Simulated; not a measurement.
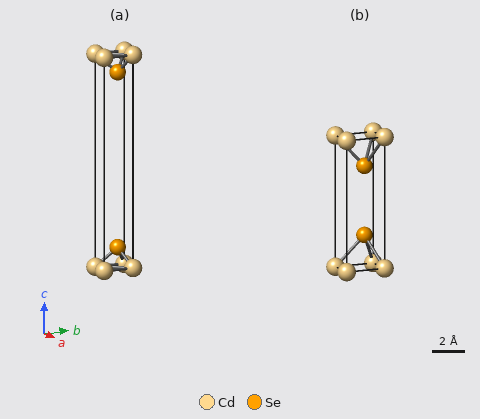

The structure of solid CdSe2 (built on the MoS2-187 type type) before (left) and after (right) a relaxation, at one scale.

A ball-and-stick model of the cell of the calculation, seen slightly off an axis.

These are results of DFT, PBEsol, plane waves, PAW, not measurements.

Input
```yaml
crystal:
  lattice:
    - [2.53474322, 0.0, 0.0]
    - [-1.26737161, 2.19515202, 0.0]
    - [0.0, 0.0, 13.7993153]
  atoms:
    - { symbol: Cd, position: [0.0, 0.0, 0.0] }
    - { symbol: Se, position: [0.33333333, 0.66666667, 0.08949298] }
    - { symbol: Se, position: [0.33333333, 0.66666667, 0.91050702] }
kpoints:
  mp_grid: { grid: [9, 9, 2] }
hamiltonian:
  xc: pbesol
scf:
  occupations: { method: fermi_dirac, width: 0.03 }
relax:
  f_tol: 0.01
  cell: {}
  max_steps: 120
```

Command:
```bash
dft run input.yaml --threads 2 --pin off --max-ram 2211MiB --backend cpu --events-out ev --progress --plain --runs-dir out
```

> What changed between the two?

After 27 accepted moves (32 points after the start) the energy has fallen by 13124 meV per atom. The largest force component goes from 46 to 0.002 eV/Å. The pressure goes from 231.53 to 0.01 GPa. The line search rejected the trial steps at points 12, 19, 23 of the run, counted from 0. The SCF was repeated twice at an unchanged geometry on a basis and grid sized afresh for the cell, which shifted the energy by 60.8 meV per atom at most. The largest moves relative to the cell, 1.25 Å, are those of Se2 and Se3. Se3 goes along −c. Cd stays in place. Cell: a = b 2.535 → 3.312 Å (+30.7 %), c 13.799 → 8.504 Å (−38.4 %). Volume +5.2 %. Among the contacts that change: Se2–Se3 2.470 → 4.026 Å, Cd1–Se2 1.915 → 2.777 Å, Cd1–Cd1 2.535 → 3.312 Å, Se2–Se2 2.535 → 3.312 Å. Bond angles that change, for instance: Se2–Cd1–Se3 80.3° → 92.9°, Se2–Cd1–Se2 82.9° → 73.2°, Cd1–Se3–Cd1 82.9° → 73.2°. The space group stays P-6m2 (No. 187). Cost: 93 s on 2 threads of Intel(R) Xeon(R) Processor @ 2.70GHz, with other jobs on the host, peak memory 0.4 GiB.

Limits of the set-up: without a dispersion correction the spacing of layers or molecules that only dispersion holds together is unreliable.
